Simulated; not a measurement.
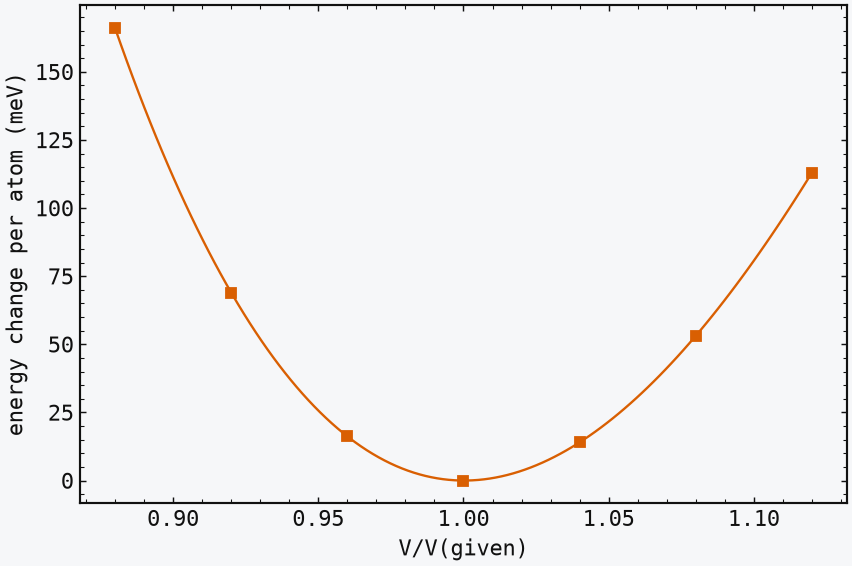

Plotted: energy change per atom against V/V(given) for Nb, space group P6/mmm (No. 191).

Cell as given: a = 4.880 Å, b = 4.880 Å, c = 2.687 Å, α = 90.00°, β = 90.00°, γ = 120.00°; 3 atoms.

Computed with an electronic-structure code: plane-wave DFT, scalar-relativistic PAW made under PBE with cores redone for the functional, no dispersion; the given relaxed cell is scaled uniformly, energy at zero smearing counts from the unscaled cell, pressure at the given Fermi-Dirac smearing is positive in compression. Level: PBE, spin-polarised. The state reached is without moments.

wave cutoff 420 eV; smearing width 0.05 eV; k mesh 10×10×15.

V(given) is 18.47 Å³/atom.

What equilibrium volume and bulk modulus follow from the curve?

A third-order Birch–Murnaghan fit gives V0 = 18.47 Å³/atom, B0 = 163 GPa and B′ = 3.7.

Time and hardware: 7 timed runs behind this (PBE equation of state; inputs of 3 atoms) took 11 to 15 s of wall time each (median 13 s), on 2 threads of Arm Neoverse V1. The hosts were shared with other jobs. The program was a development build.
